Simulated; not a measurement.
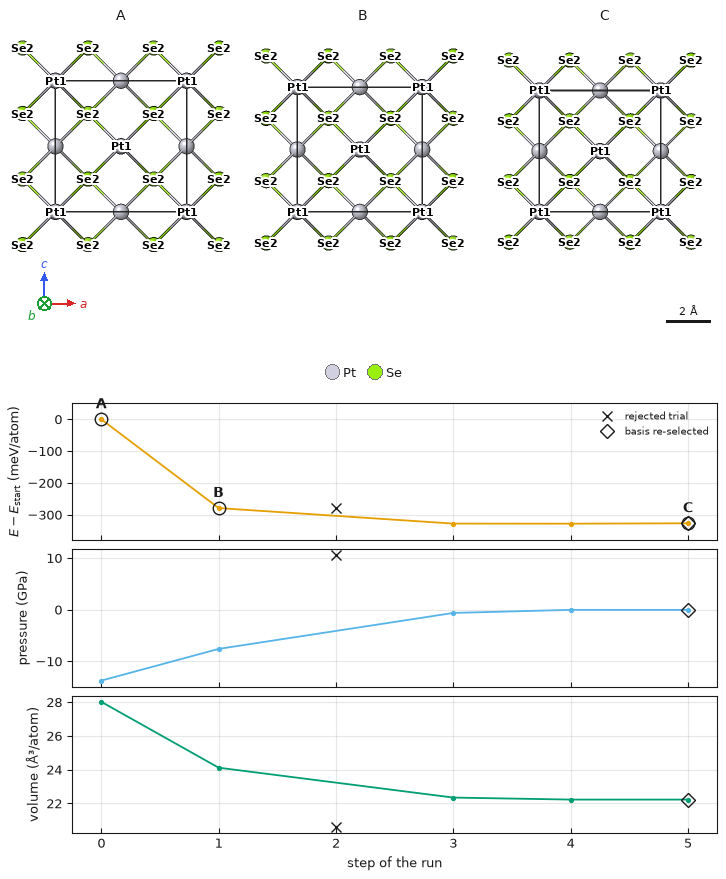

Frames of a relaxation of crystalline PtSe (a generated structure, set up in F-43m), marked on the history of the run. The picture is a ball-and-stick view of the conventional cell (4 times the calculation's cell), seen along the b axis. Lengths and directions refer to the drawn axes.

The run lets cell and atoms move.

Theory: Kohn-Sham DFT of a periodic cell, PBE0, built-in PAW.

Input
```yaml
crystal:
  lattice:
    - [0.0, 3.03744723, 3.03744723]
    - [3.03744723, 0.0, 3.03744723]
    - [3.03744723, 3.03744723, 0.0]
  atoms:
    - { symbol: Pt, position: [0.0, 0.0, 0.0] }
    - { symbol: Se, position: [0.25, 0.25, 0.25] }
hamiltonian:
  xc: pbe0
  pseudopotentials: { kind: paw }
kpoints:
  mp_grid: { grid: [4, 4, 4] }
scf:
  occupations: { method: fermi_dirac, width: 0.05 }
output:
  forces: true
  stress: true
  eigenvalues: true
  write_density: true
  write_potential: true
  elf: true
  volumetric_format: npy
relax:
  f_tol: 0.01
  max_steps: 40
  cell: { stress_tol: 0.05 }
```

Q: What happens along the run?

A: The atoms keep their places relative to the cell (all moves are under 0.005 Å). Cell: a = b = c 6.075 → 5.624 Å (−7.4 %). Volume −20.7 %. Among the contacts that change: Pt1–Se2 2.631 → 2.435 Å. The space group stays F-43m (No. 216). The energy falls by 326 meV per atom in 3 accepted moves (5 points after the start). All forces vanish by symmetry, so only the cell relaxes. Pressure: −13.71 GPa at the start and −0.02 GPa at the end. The line search rejected the trial step at point 2 of the run, counted from 0. The SCF was repeated once at an unchanged geometry on a basis and grid sized afresh for the cell, which shifted the energy by 1.2 meV per atom at most. The run took 36 s on 1 × NVIDIA H100 80GB HBM3 with 2 threads of AMD EPYC 7R13 Processor (Zen 3) (shared host), peak memory 1.9 GiB. Energy changes below include the shifts from bases selected anew. From step 0 to 1: volume −13.9 %, energy −279 meV per atom. From step 1 to 5: volume −7.8 %, energy −47.8 meV per atom.
